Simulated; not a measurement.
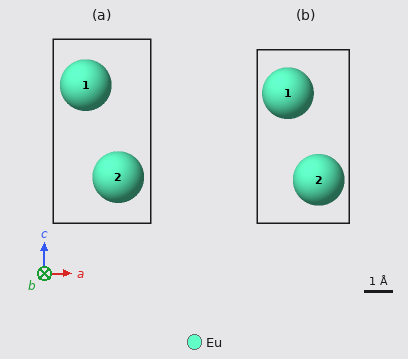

The structure of a crystal of Eu (built on the hcp type) (coarse preliminary run) before (left) and after (right) a relaxation, at one scale.

A spheres-only model of the cell of the calculation, seen along the b axis.

Level of theory: DFT PBE, scalar-relativistic, plane waves, PAW. Set-up: plane-wave cutoff 600 eV; k-point mesh 6 × 6 × 4; occupations gaussian; smearing width 0.05 eV; collinear spin; cell and atoms relaxed; force threshold 0.03 eV/Å; at most 60 steps.

Summarise the run.

Answer. After 2 accepted moves (3 points after the start) the energy has fallen by 80.5 meV per cell of the calculation. All forces vanish by symmetry, so only the cell relaxes. The pressure goes from −1.65 to 0.17 GPa. The SCF was repeated once at an unchanged geometry on a basis and grid sized afresh for the cell, which shifted the energy by 0.3 meV per cell of the calculation at most. No atom moves by more than 0.005 Å relative to the cell. The volume changes by −15.9 %, with a = b 4.107 → 3.881 Å (−5.5 %), c 6.708 → 6.316 Å (−5.8 %). Among the contacts that change: Eu1–Eu2 4.107 → 3.872 Å, Eu1–Eu1 4.107 → 3.881 Å. The space group stays P6_3/mmc (No. 194).

Limits of the set-up: 4f states are treated without a Hubbard U.

The PBE cell relaxation behind this (2 atoms in its input) took 33 s of wall time on 2 threads (processor not recorded). The program was a development build.
